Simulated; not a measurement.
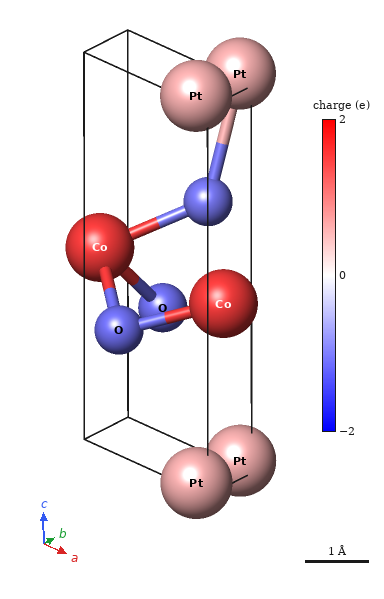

Crystal structure, ball-and-stick style, seen slightly off an axis. The parallelepiped is the cell (the run's own, in a reduced setting). The atoms of this CoPtO₂ cell are coloured by their Bader charge.

The calculation used an electronic-structure code, DFT, PAW plane waves, r2SCAN+U, with 500 eV cutoff, k-points about 0.37 Å⁻¹ apart, Fermi-Dirac smearing of 0.047 eV, U = 5.42 eV and J = 0.61 eV on Co d, collinear spins. The state is ferromagnetic. The pressure of the cell is 22 GPa.

Which atoms are positive and which negative?

Answer. Most positive: Co; most negative: O. Charges: about Co +1.5 e; Pt +0.6 e; O -1.1 to -1.0 e.

Note that this is a generated cell, made by substituting some atoms of a known structure, with the atoms shaken, and that it hasn't been relaxed. A calculation with the program used it as input.

At this level of theory the cell isn't at rest (compressed, at 22 GPa), so its distances can differ from those at equilibrium, the more so the softer the solid, and its magnetic state may change on relaxation.

The run behind this (4 atoms in its input) needed 2 min (wall time) on one thread (processor not recorded). The program was a development build.
